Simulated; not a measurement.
System: ThAs, space group P-6m2 (No. 187) (cell built by us, not taken from a database).

Starting cell:
```xyz
2
Lattice="3.9841 0.0000 0.0000 -1.9921 3.4503 0.0000 0.0000 0.0000 3.8528" Properties=species:S:1:pos:R:3 pbc="T T T"
Th    0.0000    0.0000    0.0000
As    1.9921    1.1501    1.9264
```

Calculation: plane-wave density functional theory, PAW datasets, Gaussian smearing 0.05 eV: equation of state, the given cell scaled in volume with shape and atoms relaxed at each volume (as far as symmetry leaves them free); third-order Birch-Murnaghan fit. Level: PBEsol, no spin polarisation.

- PAW set: soft_2
- wave cutoff: 420 eV
- k mesh: 10×10×8

V(given) is 26.48 Å³/atom.

What does the calculation give for the energy above the given cell against V/V(given)? The V/V(given) takes the values 0.96, 0.98, 1.00, 1.02, 1.04.

A third-order Birch–Murnaghan fit gives V0 = 26.48 Å³/atom, B0 = 92.6 GPa and B′ = 3.7. The energy above the given cell is 13.04 meV/atom at V/V(given) 0.96 and 11.51 meV/atom at 1.04; the lowest computed point is at V/V(given) 1.00 (0.00 meV/atom), and no other minimum shows. The solid is metallic at every point.

| V/V(given) | energy above the given cell (meV/atom) |
| --- | --- |
| 0.96 | 13.04 |
| 0.98 | 3.16 |
| 1.00 | 0.00 |
| 1.02 | 2.97 |
| 1.04 | 11.51 |

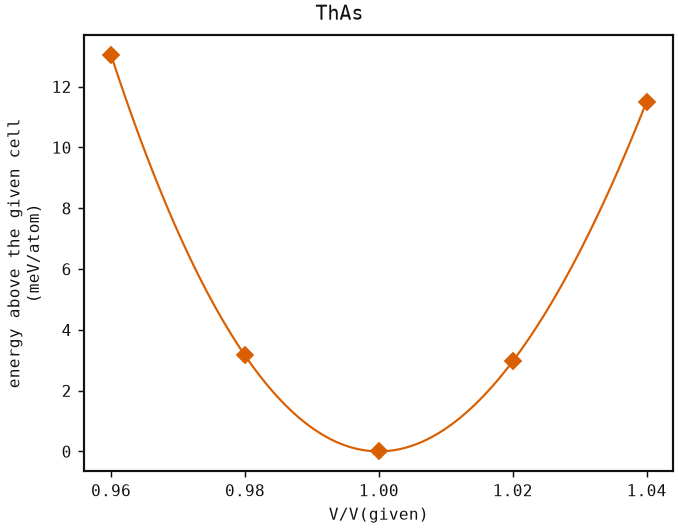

Wall times with 2 atoms in the input, where recorded: PBEsol fixed-volume relaxation (4 runs), 8.2 to 9.2 s each; PBEsol single point, 9.6 s. They ran on 4 threads of Arm Neoverse V1. Launch command: `dft run input.yaml --threads 4 --pin off --max-ram 4096MiB --backend cpu --events-out ev --progress --plain --runs-dir out`. This isn't a like-for-like benchmark. The hosts were shared, so the times are rough. The program was a development build.
